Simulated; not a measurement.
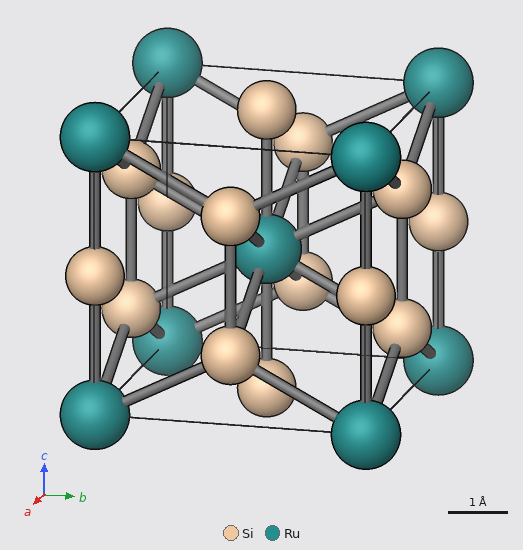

An orthographic ball-and-stick view of the structure, slightly off an axis. Thin lines show the conventional unit cell, with boundary atoms drawn in all their periodic places. Cell: a = 4.76 Å, b = 4.76 Å, c = 4.90 Å, α = 90.00°, β = 90.00°, γ = 90.00°.

The model was built from a random cell made by a generator, so it need not be a real form of the compound. Earlier steps of the study may have refined or changed the cell and positions. The program was used for an electronic-structure calculation on it.

### Describe the crystal.

The material is Si₃Ru. The atoms follow space group I4/mmm (No. 139); the Bravais lattice is body-centred tetragonal. With Z = 2, the cell contains 6 Si, 2 Ru. Coordination numbers (contacts within bonding distance): Si 2 to 6 (mean 4.7) and Ru 10.

Computational set-up: DFT PBE, scalar-relativistic, plane waves, PAW, a plane-wave cutoff of 420 eV, k-points about 0.13 Å⁻¹ apart, Gaussian smearing of 0.1 eV, no spin polarisation.

### What is the electronic character?

No gap: in this calculation bands cross the Fermi level.

### What charge does Bader's analysis assign to each element?

Si +0.13 to +0.19 e; Ru -0.45 e.

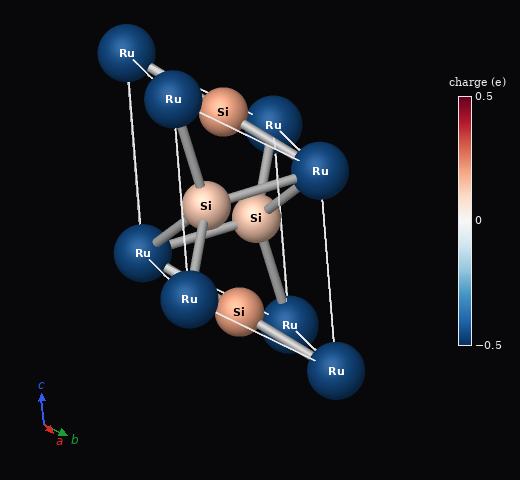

The atoms coloured by those charges. The run's cell of 4 atoms is drawn, so axes and origin can differ from the first picture.

### Is the structure relaxed at this level of theory?

Yes. All forces vanish to within 0.01 eV/Å. The pressure is 0.0 GPa, close to zero.

Time and hardware: the PBE single point behind this (4 atoms in its input) took 87 s of wall time on one thread of Intel Xeon Platinum 8259CL (Skylake/Cascade Lake), with a peak memory of 0.66 GiB. Command: `dft run input.yaml --threads 1 --pin off --max-ram 2560MiB --backend cpu --events-out ev --progress --plain --runs-dir out`. The host was shared, and the program was a development build.
